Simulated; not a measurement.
**Conductance against length: (SiH2)2 chain with thiolate ends, between Au (111) faces with adatoms, and longer members**

How fast does the conductance fall as the molecule grows?

Method: DFT PBE, plane waves, PAW; relaxation of a junction, electrodes held but for their tips, in the first sound run; inputs show where later runs differ.

### Step 1. Starting point

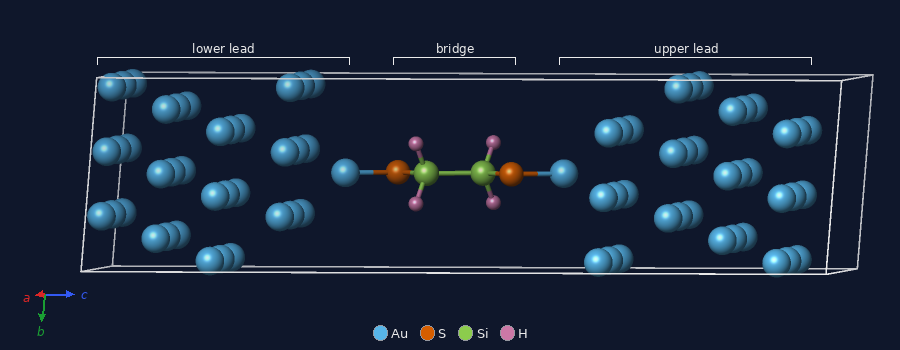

The starting structure, seen from the side, with the c axis across the page (gold blue, sulfur orange, silicon green, hydrogen pink).

The cell holds 82 atoms: 74 Au, 2 S, 2 Si and 4 H. Cell: a = 8.825 Å, b = 8.825 Å, c = 30.109 Å, α = 90.0°, β = 90.0°, γ = 60.0°. Electrodes: Au (111) 3x3 face with an adatom; the apex atoms were set 8.830 Å apart; the free molecule is S[SiH2][SiH2]S. Regions: lower lead, 37 atoms (37 Au); bridge, 8 atoms (2 S, 2 Si and 4 H); upper lead, 37 atoms (37 Au). The structure is stacked along c, and the current runs across the ab planes.

### Step 2. Relaxing the junction, 82 atoms, molecule oligosilane 2, thiolate ends, units 2

The bridge and the electrodes' tips relax, while 72 atoms stay at the lead's spacing, so that the ends still repeat as a lead.

The input, input.yaml:

```yaml
crystal:
  lattice:
    - [8.8246926292, 0.0, 0.0]
    - [4.4123463146, 7.6424079975, 0.0]
    - [0.0, 0.0, 30.1092881732]
  atoms:
    - { symbol: Au, position: [0.722222222, 0.722222222, 0.0] }
    - { symbol: Au, position: [0.722222222, 0.055555556, 0.0] }
    - { symbol: Au, position: [0.722222222, 0.388888889, 0.0] }
    - { symbol: Au, position: [0.055555556, 0.722222222, 0.0] }
    - { symbol: Au, position: [0.055555556, 0.055555556, 0.0] }
    - { symbol: Au, position: [0.055555556, 0.388888889, 0.0] }
    - { symbol: Au, position: [0.388888889, 0.722222222, 0.0] }
    - { symbol: Au, position: [0.388888889, 0.055555556, 0.0] }
    - { symbol: Au, position: [0.388888889, 0.388888889, 0.0] }
    - { symbol: Au, position: [0.833333333, 0.833333333, 0.079768645] }
    - { symbol: Au, position: [0.833333333, 0.166666667, 0.079768645] }
    - { symbol: Au, position: [0.833333333, 0.5, 0.079768645] }
    - { symbol: Au, position: [0.166666667, 0.833333333, 0.079768645] }
    - { symbol: Au, position: [0.166666667, 0.166666667, 0.079768645] }
    - { symbol: Au, position: [0.166666667, 0.5, 0.079768645] }
    - { symbol: Au, position: [0.5, 0.833333333, 0.079768645] }
    - { symbol: Au, position: [0.5, 0.166666667, 0.079768645] }
    - { symbol: Au, position: [0.5, 0.5, 0.079768645] }
    - { symbol: Au, position: [0.944444444, 0.944444444, 0.15953729] }
    - { symbol: Au, position: [0.944444444, 0.277777778, 0.15953729] }
    - { symbol: Au, position: [0.944444444, 0.611111111, 0.15953729] }
    - { symbol: Au, position: [0.277777778, 0.944444444, 0.15953729] }
    - { symbol: Au, position: [0.277777778, 0.277777778, 0.15953729] }
    - { symbol: Au, position: [0.277777778, 0.611111111, 0.15953729] }
    - { symbol: Au, position: [0.611111111, 0.944444444, 0.15953729] }
    - { symbol: Au, position: [0.611111111, 0.277777778, 0.15953729] }
    - { symbol: Au, position: [0.611111111, 0.611111111, 0.15953729] }
    - { symbol: Au, position: [0.055555556, 0.055555556, 0.239305935] }
    - { symbol: Au, position: [0.055555556, 0.388888889, 0.239305935] }
    - { symbol: Au, position: [0.055555556, 0.722222222, 0.239305935] }
    - { symbol: Au, position: [0.388888889, 0.055555556, 0.239305935] }
    - { symbol: Au, position: [0.388888889, 0.388888889, 0.239305935] }
    - { symbol: Au, position: [0.388888889, 0.722222222, 0.239305935] }
    - { symbol: Au, position: [0.722222222, 0.055555556, 0.239305935] }
    - { symbol: Au, position: [0.722222222, 0.388888889, 0.239305935] }
    - { symbol: Au, position: [0.722222222, 0.722222222, 0.239305935] }
    - { symbol: Au, position: [0.5, 0.5, 0.313490775] }
    - { symbol: S, position: [0.354294211, 0.500002151, 0.377852217] }
    - { symbol: Si, position: [0.540889027, 0.500001665, 0.423789751] }
    - { symbol: Si, position: [0.459109555, 0.500000851, 0.496441588] }
    - { symbol: S, position: [0.645704647, 0.499999795, 0.542379105] }
    - { symbol: H, position: [0.555192224, 0.657393482, 0.413724046] }
    - { symbol: H, position: [0.71258388, 0.342609964, 0.413723832] }
    - { symbol: H, position: [0.287414831, 0.657392663, 0.506507536] }
    - { symbol: H, position: [0.444806202, 0.342609082, 0.506507272] }
    - { symbol: Au, position: [0.5, 0.5, 0.60674058] }
    - { symbol: Au, position: [0.277777778, 0.277777778, 0.68092542] }
    - { symbol: Au, position: [0.277777778, 0.611111111, 0.68092542] }
    - { symbol: Au, position: [0.277777778, 0.944444444, 0.68092542] }
    - { symbol: Au, position: [0.611111111, 0.277777778, 0.68092542] }
    - { symbol: Au, position: [0.611111111, 0.611111111, 0.68092542] }
    - { symbol: Au, position: [0.611111111, 0.944444444, 0.68092542] }
    - { symbol: Au, position: [0.944444444, 0.277777778, 0.68092542] }
    - { symbol: Au, position: [0.944444444, 0.611111111, 0.68092542] }
    - { symbol: Au, position: [0.944444444, 0.944444444, 0.68092542] }
    - { symbol: Au, position: [0.388888889, 0.388888889, 0.760694065] }
    - { symbol: Au, position: [0.388888889, 0.722222222, 0.760694065] }
    - { symbol: Au, position: [0.388888889, 0.055555556, 0.760694065] }
    - { symbol: Au, position: [0.722222222, 0.388888889, 0.760694065] }
    - { symbol: Au, position: [0.722222222, 0.722222222, 0.760694065] }
    - { symbol: Au, position: [0.722222222, 0.055555556, 0.760694065] }
    - { symbol: Au, position: [0.055555556, 0.388888889, 0.760694065] }
    - { symbol: Au, position: [0.055555556, 0.722222222, 0.760694065] }
    - { symbol: Au, position: [0.055555556, 0.055555556, 0.760694065] }
    - { symbol: Au, position: [0.5, 0.5, 0.84046271] }
    - { symbol: Au, position: [0.5, 0.833333333, 0.84046271] }
    - { symbol: Au, position: [0.5, 0.166666667, 0.84046271] }
    - { symbol: Au, position: [0.833333333, 0.5, 0.84046271] }
    - { symbol: Au, position: [0.833333333, 0.833333333, 0.84046271] }
    - { symbol: Au, position: [0.833333333, 0.166666667, 0.84046271] }
    - { symbol: Au, position: [0.166666667, 0.5, 0.84046271] }
    - { symbol: Au, position: [0.166666667, 0.833333333, 0.84046271] }
    - { symbol: Au, position: [0.166666667, 0.166666667, 0.84046271] }
    - { symbol: Au, position: [0.611111111, 0.611111111, 0.920231355] }
    - { symbol: Au, position: [0.611111111, 0.944444444, 0.920231355] }
    - { symbol: Au, position: [0.611111111, 0.277777778, 0.920231355] }
    - { symbol: Au, position: [0.944444444, 0.611111111, 0.920231355] }
    - { symbol: Au, position: [0.944444444, 0.944444444, 0.920231355] }
    - { symbol: Au, position: [0.944444444, 0.277777778, 0.920231355] }
    - { symbol: Au, position: [0.277777778, 0.611111111, 0.920231355] }
    - { symbol: Au, position: [0.277777778, 0.944444444, 0.920231355] }
    - { symbol: Au, position: [0.277777778, 0.277777778, 0.920231355] }
kpoints:
  mp_grid: { grid: [2, 2, 1] }
scf:
  occupations: { method: fermi_dirac, width: 0.1 }
hamiltonian:
  xc: pbe
relax:
  constraints:
    - { sites: [0, 1, 2, 3, 4, 5, 6, 7, 8, 9, 10, 11, 12, 13, 14, 15, 16, 17, 18, 19, 20, 21, 22, 23, 24, 25, 26, 27, 28, 29, 30, 31, 32, 33, 34, 35, 46, 47, 48, 49, 50, 51, 52, 53, 54, 55, 56, 57, 58, 59, 60, 61, 62, 63, 64, 65, 66, 67, 68, 69, 70, 71, 72, 73, 74, 75, 76, 77, 78, 79, 80, 81] }
  f_tol: 0.05
  max_steps: 35
```

Started as:

```bash
> dft run input.yaml --threads 16 --pin off --max-ram 61440MiB --backend cuda --events-out ev --progress --plain --runs-dir out --max-vram 78GiB
```

Numbers of over 12 decimals in the logs are rounded to 6 here.

Output:

```text
Warning: the atoms were moved onto the symmetric positions of the space group found under crystal.symmetry.tolerance 1.0e-5 (fractional; no operation is sought that the atoms, as they stand in a round, miss by more than twice it, and no atom is moved by as much as it), and the run uses the moved positions. Before a round's move an operation carried an atom to 1.83e-5 Å from where it should land, the largest such dist [...]
[...]
SCF 1 converged in 11 iterations: F = -976181.793970 eV  dr2 = 2.54e-7
[...]
relax step   1: F+E_penalty+E_count = -976181.79396965 eV  Δ(F+E_penalty+E_count) = +0.000e0 eV  max|allowed force component| = 9.305e-1 eV/Å  Δτ_max = 0.0000 Å  (11 SCF iters, dr2 threshold 6.25e-5 eV, accepted)
[...]
SCF 2 converged in 5 iterations: F = -976181.943747 eV  dr2 = 3.51e-5
relax step   2: F+E_penalty+E_count = -976181.94374704 eV  Δ(F+E_penalty+E_count) = -1.498e-1 eV  max|allowed force component| = 3.937e-1 eV/Å  Δτ_max = 0.1932 Å  (5 SCF iters, dr2 threshold 5.41e-5 eV, accepted)
[...]
SCF 3 converged in 6 iterations: F = -976181.964597 eV  dr2 = 2.67e-6
relax step   3: F+E_penalty+E_count = -976181.96459711 eV  Δ(F+E_penalty+E_count) = -2.085e-2 eV  max|allowed force component| = 3.691e-1 eV/Å  Δτ_max = 0.1742 Å  (6 SCF iters, dr2 threshold 9.69e-6 eV, accepted)
[...]
relax step   4: F+E_penalty+E_count = -976181.99609236 eV  Δ(F+E_penalty+E_count) = -3.150e-2 eV  max|allowed force component| = 1.114e-1 eV/Å  Δτ_max = 0.0655 Å  (5 SCF iters, dr2 threshold 2.44e-5 eV, accepted)
[...]
SCF 5 converged in 6 iterations: F = -976181.998841 eV  dr2 = 2.73e-8
relax step   5: F+E_penalty+E_count = -976181.99884115 eV  Δ(F+E_penalty+E_count) = -2.749e-3 eV  max|allowed force component| = 3.590e-2 eV/Å  Δτ_max = 0.0162 Å  (6 SCF iters, accepted)
SCF converged after 6 iterations
[...]
- { symbol: Au, position: [0.611111, 0.944444, 0.159537] }
    - { symbol: Au, position: [0.611111111, 0.277778, 0.159537] }
    - { symbol: Au, position: [0.611111, 0.611111111, 0.159537] }
    - { symbol: Au, position: [0.055556, 0.055556, 0.239306] }
    - { symbol: Au, position: [0.055556, 0.388889, 0.239306] }
    - { symbol: Au, position: [0.055556, 0.722222, 0.239306] }
    - { symbol: Au, position: [0.388888889, 0.055556, 0.239306] }
    - { symbol: Au, position: [0.388889, 0.388889, 0.239306] }
    - { symbol: Au, position: [0.388889, 0.722222, 0.239306] }
    - { symbol: Au, position: [0.722222, 0.055556, 0.239306] }
    - { symbol: Au, position: [0.722222, 0.388889, 0.239306] }
    - { symbol: Au, position: [0.722222, 0.722222, 0.239306] }
    - { symbol: Au, position: [0.495327, 0.501206, 0.311609] }
    - { symbol: S, position: [0.376232, 0.498941, 0.378944] }
    - { symbol: Si, position: [0.561016, 0.500035, 0.424980] }
    - { symbol: Si, position: [0.438984, 0.499965, 0.495251] }
    - { symbol: S, position: [0.623768, 0.501059, 0.541287] }
    - { symbol: H, position: [0.579007, 0.659237, 0.420819] }
    - { symbol: H, position: [0.738487, 0.341204, 0.420868] }
    - { symbol: H, position: [0.261513, 0.658796, 0.499363] }
    - { symbol: H, position: [0.420993, 0.340763, 0.499413] }
    - { symbol: Au, position: [0.504673, 0.498794, 0.608623] }
    - { symbol: Au, position: [0.277778, 0.277778, 0.680925] }
    - { symbol: Au, position: [0.277778, 0.611111111, 0.680925] }
    - { symbol: Au, position: [0.277778, 0.944444, 0.680925] }
    - { symbol: Au, position: [0.611111111, 0.277778, 0.680925] }
    - { symbol: Au, position: [0.611111, 0.611111111, 0.680925] }
    - { symbol: Au, position: [0.611111, 0.944444, 0.680925] }
    - { symbol: Au, position: [0.944444, 0.277778, 0.680925] }
    - { symbol: Au, position: [0.944444, 0.611111111, 0.680925] }
    - { symbol: Au, position: [0.944444, 0.944444, 0.680925] }
    - { symbol: Au, position: [0.388889, 0.388889, 0.760694] }
    - { symbol: Au, position: [0.388889, 0.722222, 0.760694] }
    - { symbol: Au, position: [0.388888889, 0.055556, 0.760694] }
    - { symbol: Au, position: [0.722222, 0.388889, 0.760694] }
    - { symbol: Au, position: [0.722222, 0.722222, 0.760694] }
    - { symbol: Au, position: [0.722222, 0.055556, 0.760694] }
    - { symbol: Au, position: [0.055556, 0.388889, 0.760694] }
    - { symbol: Au, position: [0.055556, 0.722222, 0.760694] }
    - { symbol: Au, position: [0.055556, 0.055556, 0.760694] }
    - { symbol: Au, position: [0.5, 0.500000, 0.840463] }
    - { symbol: Au, position: [0.500000, 0.833333, 0.840463] }
    - { symbol: Au, position: [0.5, 0.166667, 0.840463] }
    - { symbol: Au, position: [0.833333, 0.500000, 0.840463] }
    - { symbol: Au, position: [0.833333, 0.833333, 0.840463] }
    - { symbol: Au, position: [0.833333, 0.166667, 0.840463] }
    - { symbol: Au, position: [0.166667, 0.500000, 0.840463] }
    - { symbol: Au, position: [0.166667, 0.833333, 0.840463] }
    - { symbol: Au, position: [0.166667, 0.166667, 0.840463] }
    - { symbol: Au, position: [0.611111, 0.611111111, 0.920231] }
    - { symbol: Au, position: [0.611111, 0.944444, 0.920231] }
    - { symbol: Au, position: [0.611111111, 0.277778, 0.920231] }
    - { symbol: Au, position: [0.944444, 0.611111111, 0.920231] }
    - { symbol: Au, position: [0.944444, 0.944444, 0.920231] }
    - { symbol: Au, position: [0.944444, 0.277778, 0.920231] }
    - { symbol: Au, position: [0.277778, 0.611111111, 0.920231] }
    - { symbol: Au, position: [0.277778, 0.944444, 0.920231] }
    - { symbol: Au, position: [0.277778, 0.277778, 0.920231] }
```

Run time: 8.5 s. Hardware: 1 × NVIDIA GB200 with 16 threads of Arm Neoverse V2, shared host; peak memory 1.9 GiB.

The steps of the relaxation:

| step | energy less that of the first step (eV) | largest force component (eV/Å) |
| --- | --- | --- |
| 1 | 0.0000 | 0.9305 |
| 2 | -0.1498 | 0.3937 |
| 3 | -0.1706 | 0.3691 |
| 4 | -0.2021 | 0.1114 |
| 5 | -0.2049 | 0.0359 |

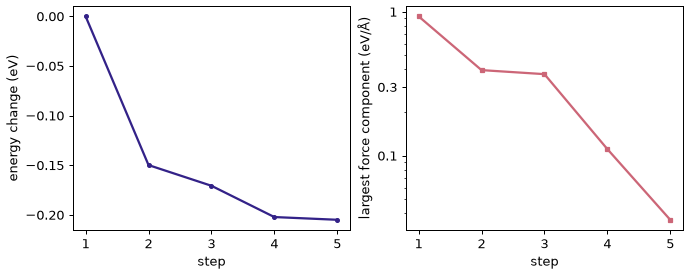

Energy and largest force along the relaxation.

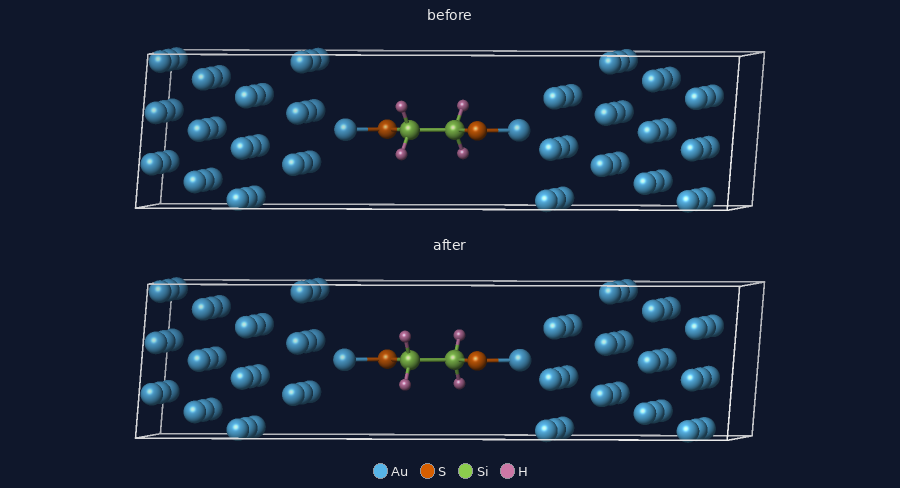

The structure before and after the relaxation, drawn at the same scale.

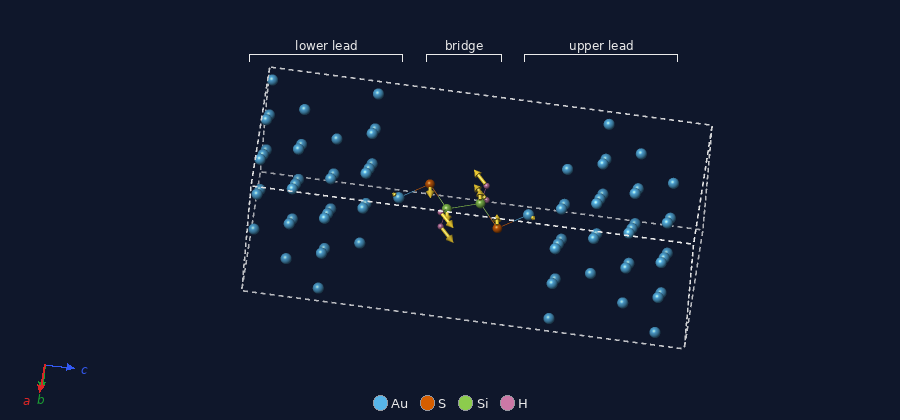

Displacements in the relaxation, exaggerated; the longest in the cell stands for 0.31 Å.

The atoms that moved most (Å):

| atom | dx | dy | dz | length |
| --- | --- | --- | --- | --- |
| H43 | 0.222 | -0.011 | 0.215 | 0.310 |
| H44 | -0.222 | 0.011 | -0.215 | 0.310 |
| H42 | 0.218 | 0.014 | 0.214 | 0.306 |
| H45 | -0.218 | -0.014 | -0.214 | 0.306 |
| S38 | 0.189 | -0.008 | 0.033 | 0.192 |
| S41 | -0.189 | 0.008 | -0.033 | 0.192 |
| Si39 | 0.178 | 0.000 | 0.036 | 0.181 |
| Si40 | -0.178 | 0.000 | -0.036 | 0.181 |

This step gave:

| Quantity | Value |
| --- | --- |
| energy at zero smearing | -976181.3722 eV |

The largest force component on a free atom ends at 0.036 eV/Å, under the limit of 0.05. The apex atoms end 8.94 Å apart, and their nearest bridge atoms lie at 2.29 Å (Au–S) and 2.29 Å (Au–S).

(Part 1 of 5 ends here.)

[Logs are printed without paths, hosts, clocks, repeated set-up lines and the standing remarks that a program may print on its own settings, such as how far it seeks lower states.]

[Hosts, paths, dates, database ids (printed as entryN), source tags and the programs' standing remarks are cut or masked in the printed files.]
